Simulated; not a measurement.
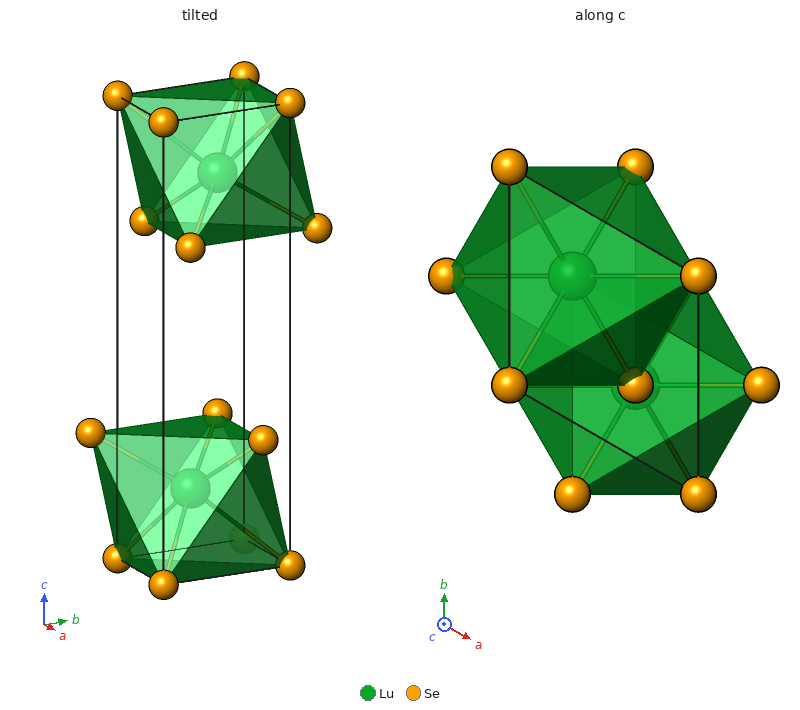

View slightly off an axis and along the c axis, drawn as a polyhedral model. The wireframe shows the conventional unit cell. Some atoms of the next cells are drawn as well. Cell: a = 4.05 Å, b = 4.05 Å, c = 10.61 Å, α = 90.00°, β = 90.00°, γ = 120.00°.

The structure comes from a structure type filled with these elements by a generator (whether the compound takes this form wasn't checked). Earlier steps of the study may have refined or changed the cell and positions. It went into a calculation with the program.

### What is this?

The compound is Lu₂Se₃. It belongs to space group P-3m1 (No. 164) and has a primitive hexagonal lattice. Content of the cell: 2 Lu, 3 Se (Z = 1). The polyhedra are LuSe6 octahedra; they share corners and edges. Lu bonds to six Se in a distorted octahedral arrangement at about 2.7 to 3.0 Å. Se takes two kinds of site: 2d with three Lu in a trigonal pyramidal arrangement at about 2.7 Å; 1a with six Lu in a distorted octahedral arrangement at about 3.0 Å. The contacts within bonding distance build Lu2Se3 layers parallel to (001).

Calculation details: DFT PBE, scalar-relativistic, plane waves, PAW; 420 eV cutoff, a 9×9×4 k-point grid, Gaussian smearing of 0.02 eV, no spin polarisation.

### What is the electronic character?

A semiconductor at this level, with a gap of 1.91 eV, indirect.

### How charged are the atoms, by the Bader scheme?

Lu +1.81 e; Se -1.37 to -1.13 e.

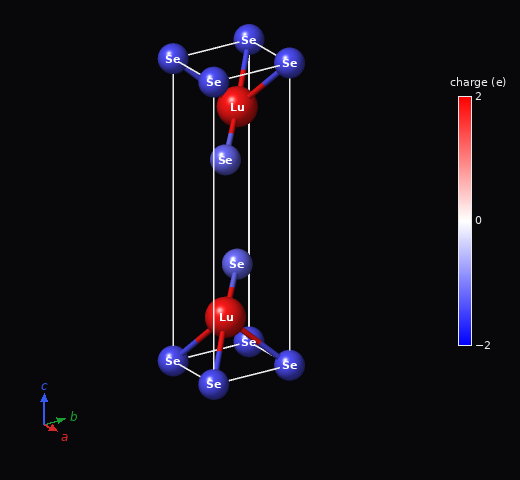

The atoms coloured by those charges. The run's cell of 5 atoms is drawn.

### Is the structure in equilibrium?

Yes. All forces vanish to within 0.01 eV/Å. The pressure is 0.0 GPa, close to zero.

Timing: the PBE single point behind this (5 atoms in its input) took 1.7 min of wall time on one thread of Intel Xeon Platinum 8488C (Sapphire Rapids), with a peak memory of 0.95 GiB. Command: `dft run input.yaml --threads 1 --pin off --max-ram 2560MiB --backend cpu --events-out ev --progress --plain --runs-dir out`. The host was shared with other jobs. The program was a development build.
